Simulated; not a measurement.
```yaml
crystal:
  lattice:
    - [2.84106, 0.00000, 0.00000]
    - [-1.42053, 2.46043, 0.00000]
    - [0.00000, 0.00000, 16.07081]
  atoms:
    - { symbol: Li, position: [0.00000, 0.00000, 0.00000] }
    - { symbol: Li, position: [0.66667, 0.33333, 0.33333] }
    - { symbol: Li, position: [0.33333, 0.66667, 0.66667] }
    - { symbol: Ta, position: [0.33333, 0.66667, 0.16667] }
    - { symbol: Ta, position: [0.00000, 0.00000, 0.50000] }
    - { symbol: Ta, position: [0.66667, 0.33333, 0.83333] }
    - { symbol: O, position: [0.00000, 0.00000, 0.25364] }
    - { symbol: O, position: [0.66667, 0.33333, 0.58697] }
    - { symbol: O, position: [0.33333, 0.66667, 0.92030] }
    - { symbol: O, position: [0.66667, 0.33333, 0.07970] }
    - { symbol: O, position: [0.33333, 0.66667, 0.41303] }
    - { symbol: O, position: [0.00000, 0.00000, 0.74636] }
```

Space group R-3m; started from the layered alpha-NaFeO2 prototype, which need not be the ambient phase.

All numbers below come from an electronic-structure code, DFT PBEsol, scalar-relativistic, plane waves, PAW.

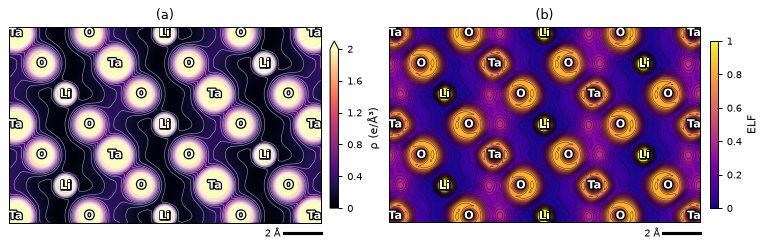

LiTaO2. (a) valence electron density; (b) ELF on the (110) plane of the conventional cell.

In a PAW calculation such maps are meaningful between the atoms, not at the nuclei.

Q: Read the bonding off the picture.

A:
- The section cuts through Li, Ta and O sites.
- Li–O (2.08 Å): ρ at the midpoint is about 0.26 e/Å³; the ELF peaks at about 0.85 in the valence shell of O, 0.6 Å from its nucleus, and is about 0.45 at the midpoint.
- Ta–O (2.15 Å): ρ is about 0.57 e/Å³ halfway; the ELF peaks at about 0.80 in the valence shell of O, 0.6 Å from its nucleus, and is about 0.15 at the midpoint: no localised pair shows between them.
- Between the atoms the lowest density in this plane is 0.05 e/Å³.
- The features right at Li and Ta lie inside the PAW spheres, where the map follows smoothed inner orbitals and isn't to be read closely.

Q: Metal or insulator at this level of theory?

A: It has no gap at the Fermi level in this calculation; for some compounds with open d or f shells that is a failure of the functional, or of the magnetic order tried, and not a property.

Run time: a run of the PBEsol cell relaxation behind this (4 atoms in its input) took 2.3 min of wall time on one thread of Arm Neoverse V2, with a peak memory of 0.62 GiB. The command was `dft run input.yaml --threads 1 --pin off --max-ram 2560MiB --backend cpu --events-out ev --progress --plain --runs-dir out`. The host was shared, so the time is rough. The program was a development build.
